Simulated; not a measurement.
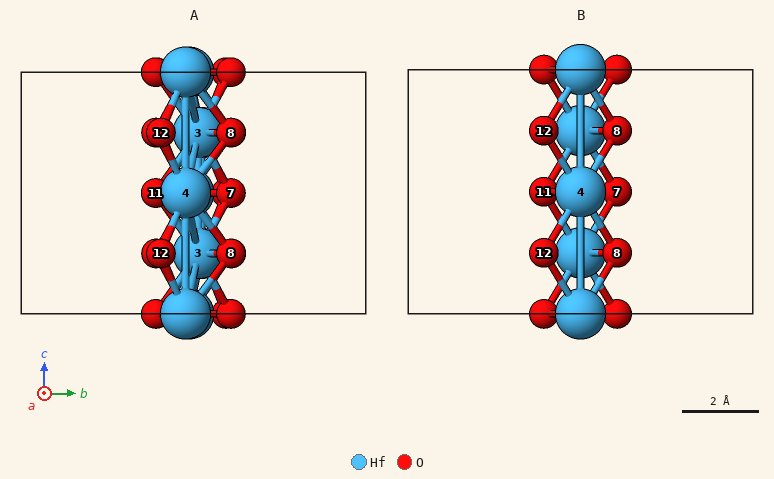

Two geometries of a wire of composition HfO2, drawn at one scale. One is the start of a relaxation, the other its converged end. A ball-and-stick model of the 2 repeat of the cell, with the vacuum cut short, seen along the a axis.

Level of theory: DFT PBEsol, scalar-relativistic, plane waves, PAW. Set-up: plane-wave cutoff 420 eV; k-point mesh 1 × 1 × 17; occupations gaussian; smearing width 0.05 eV; collinear spin; cell relaxed at fixed a, b, alpha, beta, gamma; force threshold 0.02 eV/Å; at most 45 steps.

Question: Which one is relaxed?

Answer: Structure A is the relaxed one. Case: zigzag ribbon, 4 formula units a period, edge spins opposed. The energy falls by 1.132 eV per cell of the calculation in 5 accepted moves (7 points after the start). The largest force component goes from 3.8 to 0.019 eV/Å. The line search rejected the trial step at point 4 of the run, counted from 0. The SCF was repeated once at an unchanged geometry on a basis and grid sized afresh for the cell, which shifted the energy by 6.7 meV per cell of the calculation at most. The largest moves relative to the structure's centre, 0.21 Å, are those of Hf atoms. Largest moves by element: Hf 0.21 Å, O 0.11 Å. Along the periodic axis the drawn cell goes c 6.438 → 6.370 Å (−1.0 %). Near-neighbour distances that change, for instance: Hf–O 2.094 → 1.967 Å, Hf–O 2.094 → 1.990 Å, Hf–O 2.094 → 2.187 Å, Hf–O 2.094 → 2.019 Å. Among the angles between lasting bonds that change: Hf–O–Hf 100.4° → 108.1°, Hf–O–Hf 100.4° → 93.5°, Hf–O–Hf 100.4° → 95.8°. The program noted that the starting moments weren't kept.

Cost: the PBEsol cell relaxation behind this (12 atoms in its input) needed 7.7 min of wall time on 4 threads of Arm Neoverse V2, with a peak memory of 2.2 GiB. Launch command: `dft run input.yaml --threads 4 --pin off --max-ram 11264MiB --backend cpu --events-out ev --progress --plain --runs-dir out`. The host was shared, so the time is rough. The program was a development build.
